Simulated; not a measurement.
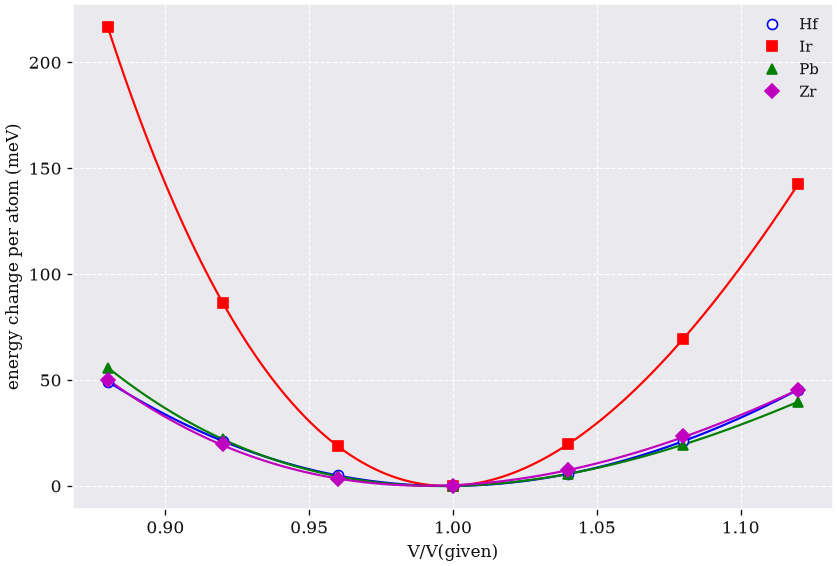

Energy change per atom against V/V(given), with one curve for each element, for Hf, Ir, Pb and Zr (all in space group Fd-3m (No. 227)).

Settings that differ: Hf: k mesh 9×9×9; Ir: k mesh 11×11×11; Pb: k mesh 9×9×9; Zr: k mesh 10×10×10; V(given) differs: Hf 36.37 Å³/atom, Ir 21.84 Å³/atom, Pb 45.49 Å³/atom, Zr 31.98 Å³/atom.

The fitted equilibrium volumes, smallest first, are Ir 21.80, Zr 31.69, Hf 36.30, Pb 45.32 Å³/atom. The fitted bulk moduli, smallest first, are Pb 23, Hf 29, Zr 33, Ir 177 GPa.

Computed with an electronic-structure code: plane-wave DFT, scalar-relativistic PAW made under PBE with cores redone for the functional, no dispersion; the given relaxed cell is scaled uniformly, energy at zero smearing counts from the unscaled cell, pressure at the given Fermi-Dirac smearing is positive in compression. Level: revPBE, no spin polarisation.

- wave cutoff: 420 eV
- smearing width: 0.1 eV

Input of one of the runs behind the figure:
```
crystal:
  lattice:
    - [0.0, 3.4208393315, 3.4208393315]
    - [3.4208393315, 0.0, 3.4208393315]
    - [3.4208393315, 3.4208393315, 0.0]
  atoms:
    - { symbol: Pb, position: [0.125, 0.125, 0.125] }
    - { symbol: Pb, position: [0.875, 0.875, 0.875] }
hamiltonian:
  xc: revpbe
  pseudopotentials:
    kind: paw
    paw:
      Pb: "pseudopotentials/Pb.paw"
basis:
  ecutwfc: 420
  fft_grid_basis: typed
kpoints:
  mp_grid: { grid: [9, 9, 9], shift: [0, 0, 0] }
magnetization:
  spin_polarized: false
scf:
  occupations: { method: fermi_dirac, width: 0.1 }
  lower_state_search: "off"
output:
  stress: true
  write_density: true
  write_potential: true
  elf: true
  volumetric_format: npy
```

Launched with:
```bash
dft run input.yaml --threads 2 --pin off --max-ram 5120MiB --backend cpu --events-out ev --progress --plain --runs-dir out
```

Run times: 28 timed runs behind this (revPBE equation of state; inputs of 2 atoms) took 0.87 to 2.8 s of wall time each (median 1.3 s), on 2 threads of various Arm Neoverse and Intel Xeon processors. The hosts were shared, so the times are rough. The program was a development build.
